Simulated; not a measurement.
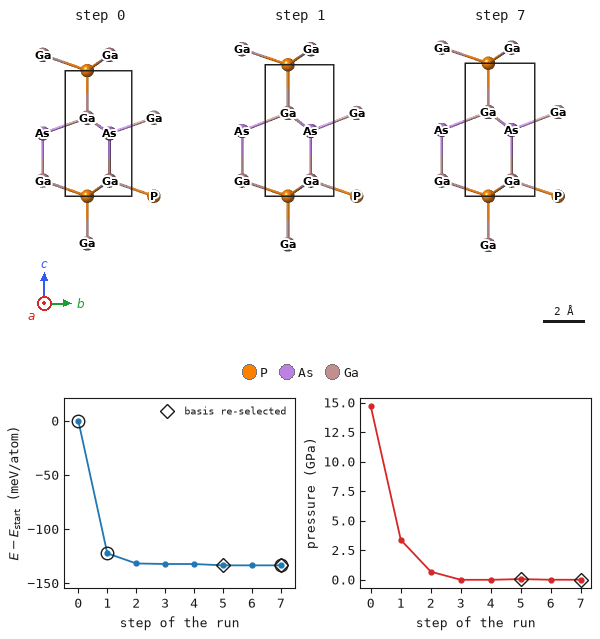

Frames of a relaxation of solid Ga$_{2}$AsP (a generated structure, set up in P3m1), marked on the history of the run. The picture is a ball-and-stick view of the cell of the calculation, seen along the a axis.

The calculation used an electronic-structure code, DFT, PBE, plane waves, PAW.

The input:
```yaml
crystal:
  lattice:
    - [3.7824204111, 0.0, 0.0]
    - [-1.8912102056, 3.2756721638, 0.0]
    - [0.0, 0.0, 6.1766925314]
  atoms:
    - { symbol: P, position: [0.6666666667, 0.3333333333, 0.0] }
    - { symbol: As, position: [0.3333333333, 0.6666666667, 0.5] }
    - { symbol: Ga, position: [0.6666666667, 0.3333333333, 0.625] }
    - { symbol: Ga, position: [0.3333333333, 0.6666666667, 0.125] }
kpoints:
  mp_grid: { grid: [12, 12, 4] }
hamiltonian:
  xc: pbe
scf:
  occupations: { method: fermi_dirac, width: 0.02 }
relax:
  f_tol: 0.005
  cell: {}
```

Launched with:
```bash
dft run input.yaml --threads 2 --pin off --max-ram 2211MiB --backend cpu --events-out ev --progress --plain --runs-dir out
```

### What happens along the run?

Ga3 moves most relative to the cell: 0.055 Å along +c. Largest moves by element: Ga 0.055 Å, As 0.007 Å. P stays in place. The volume changes by +16.2 %, with a = b 3.782 → 3.964 Å (+4.8 %), c 6.177 → 6.535 Å (+5.8 %). Near-neighbour distances that change, for instance: As2–Ga4 2.316 → 2.490 Å, As2–Ga3 2.316 → 2.452 Å, P1–Ga4 2.316 → 2.415 Å, P1–Ga3 2.316 → 2.396 Å. The space group stays P3m1 (No. 156). The energy falls by 133 meV per atom in 5 accepted moves (7 points after the start). Largest force component: 0.85 eV/Å at the start, 0.0015 eV/Å at the end. The pressure goes from 14.68 to 0.00 GPa. At 2 points the geometry stayed and the basis and grid were re-selected for the new cell (energy shift of 1.2 meV per atom at most each time). Energy changes below include the shifts from bases selected anew. From step 0 to 1: Ga3 moves most (0.06 Å), volume +11.1 %, energy −122 meV per atom. From step 1 to 7: volume +4.6 %, energy −11.1 meV per atom.

The PBE relaxation behind this (4 atoms in its input) needed 96 s of wall time on 2 threads of Arm Neoverse N1. The host was shared with other jobs. The program was a development build.
